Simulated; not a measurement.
## Single-point calculation, with input and output: MoSe₂

MoSe₂ (3 atoms in the cell), computed with DFT, PBE, plane waves, PAW, no spin polarisation.

The structure was built on a prototype by a generator. The geometry comes from this level: r2scan-rvv10 (a point of a series of volumes). It belongs to a series of runs on one base structure; here: volume +4%. Figures and captions count atoms from 1; the log counts them from 0 in places.

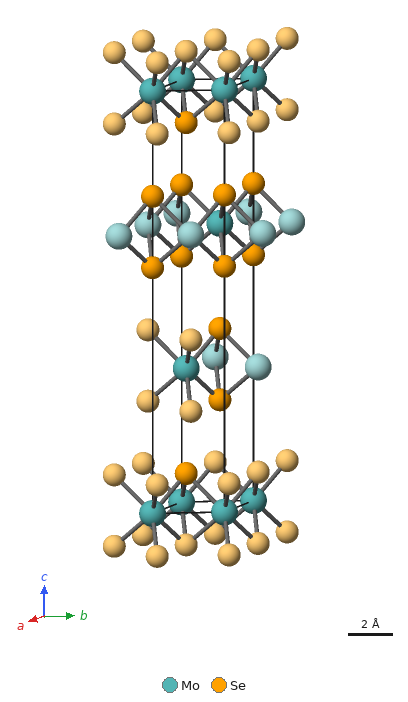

**Figure 1.** The structure (ball-and-stick view of the cell 3 times as large as that of the calculation, set on its symmetry axes, seen slightly off an axis; neighbours outside the cell are drawn fainter).

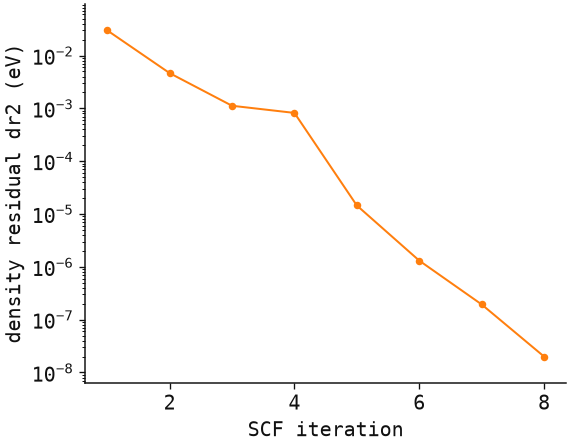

**Figure 2.** Convergence of the self-consistent field: density residual dr2 against the SCF iteration. The residual falls at every step.

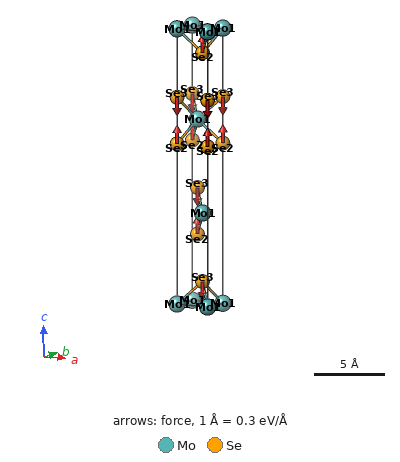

**Figure 3.** Forces on the atoms as red arrows (ball-and-stick view of the cell 3 times as large as that of the calculation, set on its symmetry axes, seen at an oblique angle; atoms are numbered from 1 in the order of the input). The largest act on Se2, Se3 (0.42 eV/Å). The geometry is not a stationary point of this energy.

These pictures come from the run below.

Input file
```yaml
crystal:
  lattice:
    - [1.6759237121, 0.9675950064, 6.6190958552]
    - [-1.6759237121, 0.9675950064, 6.6190958552]
    - [0.0, -1.9351900127, 6.6190958552]
  atoms:
    - { symbol: Mo, position: [-2.18108e-05, -2.18108e-05, -2.18108e-05] }
    - { symbol: Se, position: [0.4178292496, 0.4178292496, 0.4178292496] }
    - { symbol: Se, position: [0.2488592279, 0.2488592279, 0.2488592279] }
kpoints:
  mp_grid: { grid: [4, 4, 4] }
hamiltonian:
  xc: pbe
scf:
  occupations: { method: fermi_dirac, width: 0.02 }
  n_extra_bands: 4
output:
  forces: true
  stress: true
  eigenvalues: true
basis:
  ecutwfc: 260
```

Run as:
```bash
dft run input.yaml --threads 2 --pin off --max-ram 2764MiB --backend cpu --events-out ev --progress --plain --runs-dir out
```

Log
```
Warning: basis.ecutwfc = 260 eV is below the records' recommended 420 eV, and the density's cutoff is lower with it unless basis.ecutrho_ratio is high enough to keep the records' density cutoff: compare with a run at a higher cutoff
basis.fft_grid_basis auto: the FFT boxes are laid along the combinations [[1, 0, -1], [0, 1, -1], [0, 0, 1]] of the cell's own vectors, 3.352, 3.352 and 6.896 Å long. The dense box has 18×18×40 points. Along the cell's own vectors, as sized, it would have 40×40×40, 4.94 times as many. Of the 6 symmetry operations that the crystal satisfies within crystal.symmetry.tolerance (time reversal apart; of a slab, those that keep its plane) the dense box along the cell's own vectors carries 6, and the one as laid loses 4 of those. basis.fft_grid_basis: typed keeps the cell's own vectors: state it where this run's energies or levels are differenced outside the engine with another run's, or held beside a run that keeps those vectors.
scf.n_extra_bands = 4 over 23 filled bands (N_el = 46.0): the run solves 27 bands
Engine: dft, aarch64-unknown-linux-gnu
Pseudopotentials: kind: paw
Pseudopotential: Mo, paw, valence charge 14, recommended cutoff 420 eV (normal), Mo.paw
Pseudopotential: Se, paw, valence charge 16, recommended cutoff 420 eV (normal), Se.paw
Functional definition: PBE
  parameter kappa = 0.804
  parameter beta = 0.06672455060314922
  exchange = pbe_x(kappa = kappa, mu = beta*pi^2/3)
  correlation = pbe_c(beta = beta)
Crystal: 3 atoms, lattice volume = 64.402 Å³
Basis set: ecut = 260 eV, 623 PW (Γ), FFT grids on a1−a3, a2−a3, a3, exchange–correlation on 36×36×80 points (8 copies of the dense FFT grid, shifted against one another)
Bands: 27, of which v1, the nominal top of the filled ones, is band 23 counted from 1 (22 counted from 0)
Symmetry: 6 space group operations
Space group: R3m (ITA 160), of the structure as read, at distance tolerance 4.0e-5 Å
k-points: 13 of 64 (time reversal used)
Non-local potential: Mo, projectors of the file, l = 0: 3, l = 1: 2, l = 2: 2, l = 3: 1
Non-local potential: Se, projectors of the file, l = 0: 2, l = 1: 2, l = 2: 3, l = 3: 1
PAW form: soft (Blöchl's): semilocal exchange-correlation on the pseudo side does not see the compensation charge
PAW one-centre angular grid: Mo, 590 points (default); XC on 64 Gauss nodes
PAW one-centre angular grid: Se, 590 points (default); XC on 64 Gauss nodes
Initial density: superposition of atomic densities (neutral atoms: chi_scale 0, normalization atom), corrected by the library's trained network
Initial wavefunctions: pseudopotential atomic-orbital guess
Functional: x = pbe(κ = 0.804, μ = 0.2195149727645171), c = pbe(β = 0.06672455060314922)
SCF iter   1: F=—  HF=-15895.446719 eV  |F-HF|=—  |Δ(HF+E_count)|=         —  Δρ=9.33e-3  dr2=3.00e-2  ethr=1.77e-3  ⟨swp⟩=6.2  Hψ=1328  notcnv=0
preconditioner: auto → Resta (q_TF=auto, 2.579 Å⁻¹)  ε∞=7.7  [insulator: Δε(μ)=1.194 eV  Ē_g=7.570 eV  σ=0.020 eV  W_gap=1.00  n_scr=22 (ndim 8)  ℏωp=19.6 eV  f_vac=0.071  D(μ)=0.00/eV (n_scr^D=0)  ε∞_Penn≈7.7]
SCF iter   2: F=—  HF=-15895.402760 eV  |F-HF|=—  |Δ(HF+E_count)|=   4.40e-2  Δρ=4.76e-3  dr2=4.65e-3  ethr=6.52e-5  ⟨swp⟩=2.0  Hψ=793  notcnv=0
SCF iter   3: F=—  HF=-15895.402029 eV  |F-HF|=—  |Δ(HF+E_count)|=   7.31e-4  Δρ=1.81e-3  dr2=1.12e-3  ethr=1.01e-5  ⟨swp⟩=2.0  Hψ=702  notcnv=0
SCF iter   4: F=—  HF=-15895.402139 eV  |F-HF|=—  |Δ(HF+E_count)|=   1.11e-4  Δρ=7.86e-4  dr2=8.20e-4  ethr=2.44e-6  ⟨swp⟩=2.0  Hψ=682  notcnv=0
SCF iter   5: F=—  HF=-15895.402021 eV  |F-HF|=—  |Δ(HF+E_count)|=   1.18e-4  Δρ=1.42e-4  dr2=1.45e-5  ethr=1.78e-6  ⟨swp⟩=2.0  Hψ=375  notcnv=0
SCF iter   6: F=—  HF=-15895.402012 eV  |F-HF|=—  |Δ(HF+E_count)|=   9.04e-6  Δρ=2.70e-5  dr2=1.31e-6  ethr=3.16e-8  ⟨swp⟩=2.0  Hψ=468  notcnv=0
SCF iter   7: F=—  HF=-15895.402013 eV  |F-HF|=—  |Δ(HF+E_count)|=   5.28e-7  Δρ=1.04e-5  dr2=1.94e-7  ethr=2.84e-9  ⟨swp⟩=2.0  Hψ=447  notcnv=0
SCF iter   8: F=-15895.402013 eV  HF=-15895.402013 eV  |F-HF|=1.98e-8  |Δ(HF+E_count)|=   1.18e-7  Δρ=3.58e-6  dr2=2.00e-8  ethr=2.17e-10  ⟨swp⟩=4.1  Hψ=1102  notcnv=0
SCF 1 converged in 8 iterations: F = -15895.402013 eV  dr2 = 2.00e-8
  greatest PAW one-centre occupation: 0.999 electrons in one spin orbital (limit 2), on the Se atom at site 2 (counted from 0), in its partial waves of l = 2
SCF converged after 8 iterations
Free energy (F): -15895.402013 eV
Harris-Foulkes:  -15895.402013 eV  (|F-HF|=1.98e-8)
Internal energy: -15895.402013 eV  (E = F + TS)
E sigma→0 (E₀):  -15895.402013 eV
Fermi energy:    11.901512 eV
--- Per-component energies (eV) ---
  E_band       = -873.208709
  E_kinetic    = 677.336456
  E_local      = -6161.032532  (includes V_loc(G=0)·N_el)
  E_nonlocal   = -1034.661301
  E_hartree    = 2903.779396
  E_xc         = -391.956041
  E_vxc        = -425.411253  (∫ρ·V_xc dr)
  E_paw        = -7037.603021  (= ΣΔE_a)
  E_vpaw       = 263.017558  (= ΣTr[D̂ρ^β])
  E_aug_tail   = -0.014274  (compensation charges beyond the density's cutoff)
  E_ewald      = -4851.250696
  E_smearing   = -0.000000  (= −TS)
  E_closure    = 0.000000  (closes the sum)
  Σ components = -15895.402013   (vs F -15895.402013, Δ=0.00e0)
--- Forces (eV/Å), atoms counted from 1 ---
  atom   1  Mo    -0.00000000     0.00000000     0.00078039
  atom   2  Se     0.00000000    -0.00000000    -0.41994284
  atom   3  Se     0.00000000     0.00000000     0.41908618
  max |Σ_I F_I| component: 7.63e-5 eV/Å
--- Stress (GPa, compression-positive) ---
       -2.567883       0.000000       0.000000
        0.000000      -2.567883       0.000000
        0.000000       0.000000      -1.795157
  P = ⅓ Tr σ = -2.3103 GPa (-23.103 kbar)
--- Band table (eV; the first three rows and the last of 13) ---
  k-point 0: bands = ["-50.0503", "-36.9745", "-36.9745", "-36.9683", "-36.9683", "-36.9332", "-36.9332", "-36.9196", "-36.9184", "-36.9154", "-36.9154", "-24.0765", "-23.9555", "-23.9555", "-3.1794", "-1.9529", "5.2465", "8.9042", "8.9042", "9.8316", "9.8316", "10.4336", "10.4892", "13.6602", "13.6602", "13.9800", "13.9800"]
  k-point 1: bands = ["-50.0412", "-36.9653", "-36.9649", "-36.9626", "-36.9604", "-36.9340", "-36.9297", "-36.9267", "-36.9191", "-36.9149", "-36.9108", "-24.0586", "-24.0546", "-23.9747", "-2.4471", "-1.6093", "6.0633", "7.3789", "7.9763", "8.9146", "9.6145", "10.0463", "10.2168", "12.5511", "13.2130", "13.8851", "14.3633"]
  k-point 2: bands = ["-50.0321", "-36.9700", "-36.9618", "-36.9545", "-36.9533", "-36.9321", "-36.9314", "-36.9314", "-36.9214", "-36.9041", "-36.9001", "-24.1647", "-24.0296", "-23.9999", "-1.4842", "-1.1931", "5.4381", "6.4407", "7.1307", "8.2622", "9.3864", "10.2621", "10.3638", "12.8139", "13.1224", "14.6578", "14.6608"]
  k-point 12: bands = ["-50.0504", "-36.9746", "-36.9746", "-36.9724", "-36.9724", "-36.9355", "-36.9355", "-36.9308", "-36.9304", "-36.9304", "-36.9212", "-24.0863", "-23.9581", "-23.9581", "-2.9547", "-2.2864", "6.1973", "8.2592", "8.8861", "8.8861", "9.8560", "9.8560", "11.3293", "13.7588", "13.7588", "13.8482", "13.8482"]
```

Key numbers

| quantity | value |
| --- | --- |
| outcome | converged |
| space group (tolerance 0.01 Å) | R3m (160) |
| electrons treated | 46 |
| free energy | −15895.4020 eV |
| Fermi energy | 11.902 eV |
| gap on the k-point mesh | 1.18 eV |
| pressure | −2.31 GPa |
| largest force (length of the vector) | 0.420 eV/Å |
| hardware | 2 threads of Arm Neoverse V2, 24 GiB of memory available, shared host |
| wall time | 0.74 s (CPU time 1.4 s) |
| peak memory | 0.27 GiB |

Remarks

Warnings of the run: the cutoff is below the recommended one.
